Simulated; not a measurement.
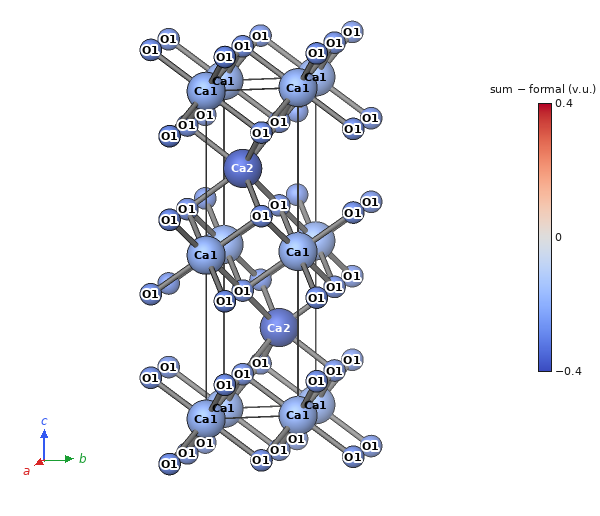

Atoms of CaO (P6_3/mmc) coloured by their computed bond-valence sum less the size of their formal valence (view slightly off an axis).

Bond valence s = exp((R0 − d)/b), R0 fitted to published crystal structures with b = 0.37 Å, summed over all anions within 5 Å; R0 in Å: Ca2+–O 1.950.

Origin of the cell: coordinates from a relaxation with DFT PBE, scalar-relativistic, plane waves, PAW; the starting structure was generated, so it need not be a known form of this composition.

```
CELL_PARAMETERS angstrom
3.37575 0.00000 0.00000
-1.68787 2.92348 0.00000
0.00000 0.00000 11.43053
ATOMIC_POSITIONS crystal
Ca 0.00000 0.00000 0.00000
O 0.66667 0.33333 0.12250
Ca 0.33333 0.66667 0.25000
O 0.66667 0.33333 0.37750
Ca 0.00000 0.00000 0.50000
O 0.33333 0.66667 0.62250
Ca 0.66667 0.33333 0.75000
O 0.33333 0.66667 0.87750
```

Site labels: Ca1 at 0.000, 0.000, 0.000; O1 at 0.667, 0.333, 0.123; Ca2 at 0.333, 0.667, 0.250.

### Which site departs most from its formal valence?

Ca2, whose sum is 1.64 against 2: by this sum it is underbonded.

### Give the sums of all sites.

```csv
site,"x, y, z",formal valence,bond-valence sum,difference
Ca1,"0.000, 0.000, 0.000",+2,1.80,-0.20
O1,"0.667, 0.333, 0.123",−2,1.72,-0.28
Ca2,"0.333, 0.667, 0.250",+2,1.64,-0.36
```

### Is the structure strained by this measure?

The global instability index (root mean square of the differences over all atoms) is 0.28 v.u.: above 0.2, which by the usual rule of thumb marks a strained structure, or a parameter that doesn't suit the bond. Cells relaxed with PBE tend to have slightly long bonds, which would lower such sums; a cell held at other lengths needn't follow.

Timing: the PBE cell relaxation behind this (8 atoms in its input) needed 43 s on one thread of Arm Neoverse V1, with a peak memory of 0.39 GiB. The command was `dft run input.yaml --threads 1 --pin off --max-ram 2560MiB --backend cpu --events-out ev --progress --plain --runs-dir out`. The host was shared, so the time is rough. The program was a development build.
